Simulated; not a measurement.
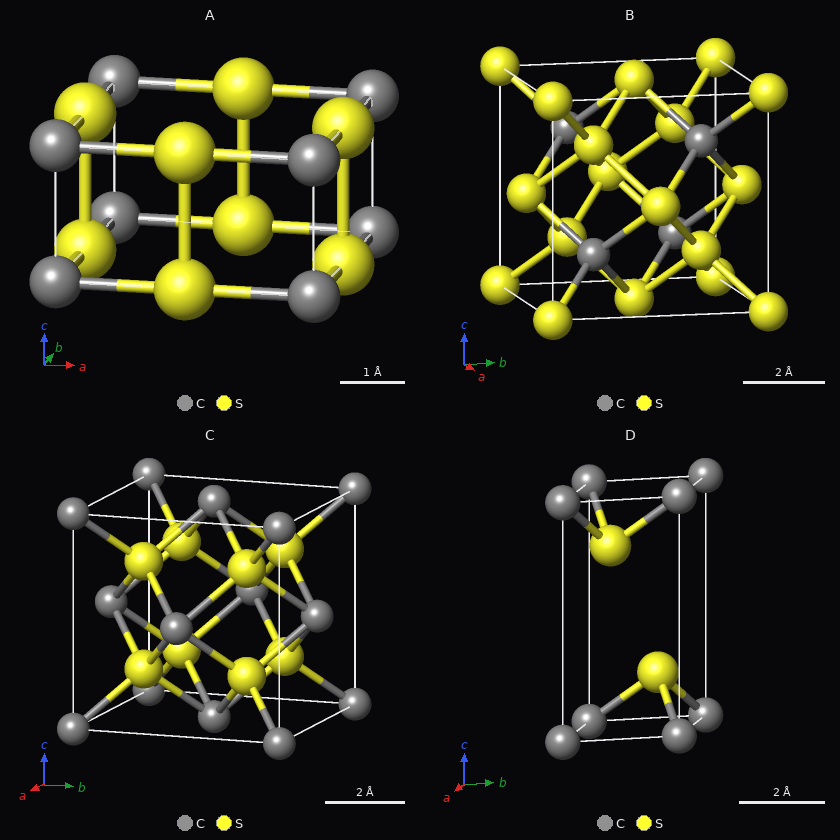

Four structures of CS2, each relaxed to rest (conventional cells in solid outline, small ones repeated, each panel with its own scale). Method: DFT PBE+D3(BJ), scalar-relativistic, plane waves, PAW, without spin polarisation.

**Give the type and space group of each panel.**

A: 3 atoms a cell on a primitive tetragonal lattice, P4/mmm; B: 12 atoms a cell on a face-centred cubic lattice, F-43m; C: fluorite (CaF₂ type), Fm-3m; D: cadmium iodide (CdI₂, 1T) type, P-3m1.

**Which of these is lowest in energy, and how far above it do the others lie?**

D, then A (+114 meV/atom), C (+753 meV/atom) and B (+870 meV/atom), energies at zero smearing.

**Collect the results in a table.**

| panel | structure | E − E(lowest) (meV/atom) | volume (Å³/atom) | gap (eV) |
| --- | --- | --- | --- | --- |
| D | P-3m1 | 0 | 13.8 | metal |
| A | P4/mmm | 114 | 13.0 | metal |
| C | Fm-3m | 753 | 14.4 | metal |
| B | F-43m | 870 | 14.1 | metal |

Some of these may be structure types tried for this composition rather than known phases, and the most stable form need not be among them. Gaps are taken on the k-mesh, the band path or extra points of each run.

Wall-clock times with 3 atoms in the input: PBE+D3(BJ) single point, 19 s; PBE+D3(BJ) cell relaxation (3 runs), 14 s to 2.5 min each. They ran on one thread of Arm Neoverse V1. Each time covers all that its run computed. The hosts were shared with other jobs. The program was a development build.
